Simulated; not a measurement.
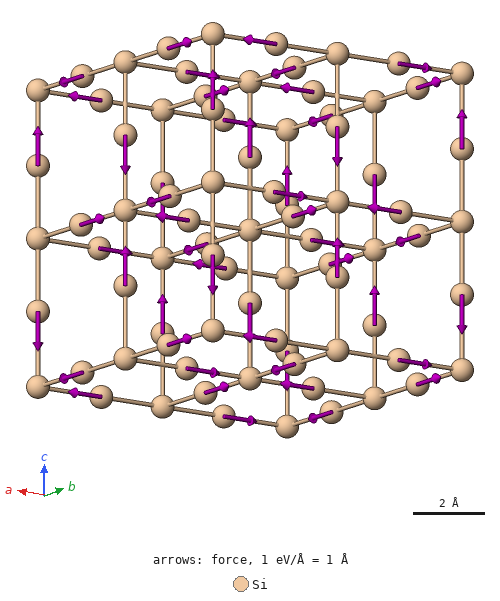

Starting geometry of crystalline Si (a generated structure, set up in Fm-3m) (coarse preliminary run) with the computed forces as purple arrows. A ball-and-stick model of the conventional cell (4 times the calculation's cell), seen from a free direction. Lengths and directions refer to the drawn axes.

Computed with DFT PBE, scalar-relativistic, plane waves, PAW. Settings: plane-wave cutoff 420 eV; k-point mesh 4 × 4 × 4; occupations gaussian; smearing width 0.1 eV; no spin polarisation; cell and atoms relaxed; force threshold 0.04 eV/Å; at most 70 steps.

> What follows when this structure is relaxed?

It isn't relaxed: the largest force vector, on Si atoms, is 1.17 eV/Å. The atoms end up moving mostly along the starting forces (cosine between the two patterns 1.00). Over 3 accepted moves (4 points after the start) the energy falls by 285 meV per atom. The largest force component goes from 1.2 to 0.00032 eV/Å. The pressure goes from 19.79 to 0.15 GPa. The SCF was repeated once at an unchanged geometry on a basis and grid sized afresh for the cell, which shifted the energy by 2.4 meV per atom at most. The largest moves relative to the cell, 0.038 Å, are those of Si atoms. The drawn cell changes as follows: a = b = c 8.602 → 9.301 Å (+8.1 %); the volume changes by +26.4 %. Some distances before and after: Si–Si 2.115 → 2.325 Å, Si–Si 2.186 → 2.325 Å. The space group (tolerance 0.01 Å) goes from Fm-3m (No. 225) to Pm-3m (No. 221). The run took 11 s on 1 thread of Arm Neoverse V2, with other jobs on the host, peak memory 0.39 GiB.
